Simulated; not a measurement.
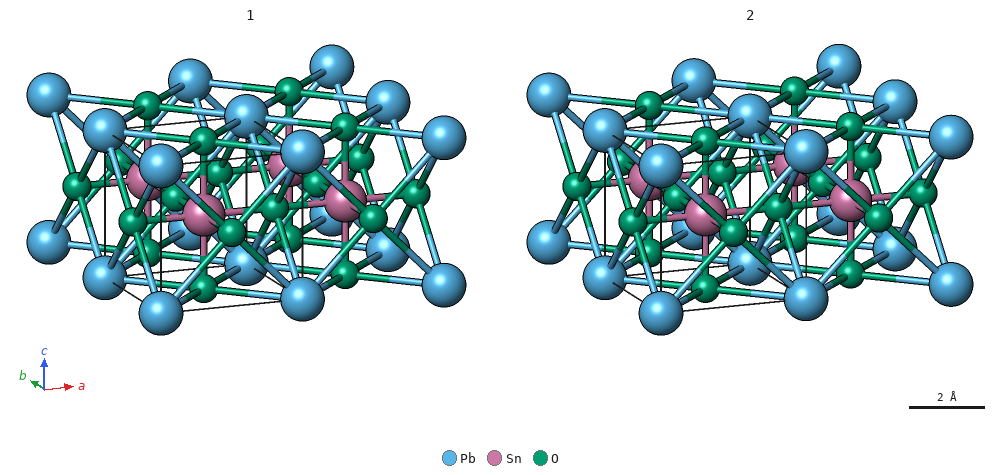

Two geometries of a crystal of SnPbO$_{3}$ (built on the cubic perovskite type) at its r2SCAN-relaxed geometry: one is the relaxed structure, the other was perturbed away from it. Style: ball-and-stick. Shown: the cell of the calculation, repeated 2 × 2 × 1 with one cell outlined, slightly off an axis.

These are results of DFT, r2SCAN, plane waves, PAW, not measurements. Set-up: plane-wave cutoff 500 eV; k-point mesh 6 × 6 × 6; occupations fixed; no spin polarisation.

Which one is perturbed?

Answer. Structure 2 is the perturbed one. The cell is strained by +2.5 % along a and none across it (volume +2.5 %). The atoms were relaxed with r2SCAN under that strain, and this is a single point on that geometry. Near-neighbour distances before and after: O–Sn 2.038 → 2.038 to 2.089 Å, O–Pb 2.882 → 2.882 to 2.918 Å. The space group (tolerance 0.01 Å) goes from Pm-3m (No. 221) to P4/mmm (No. 123). The energy rises by 7.4 meV per atom. The pressure goes from 0.0 to −3.8 GPa. The principal stresses (compression positive) are −6.7 GPa along a and −2.4 GPa across it. All forces vanish by symmetry. The band gap: 2.22 eV before, 1.87 eV after.

Time and hardware: of two timed runs behind this (r2SCAN single point; inputs of 5 atoms), the shorter took 2.4 s of wall time and the longer 4.2 s, on 4 threads of Arm Neoverse V1. Launch command: `dft run input.yaml --threads 4 --pin off --max-ram 4608MiB --backend cpu --events-out ev --progress --plain --runs-dir out`. The hosts were shared, and the program was a development build.
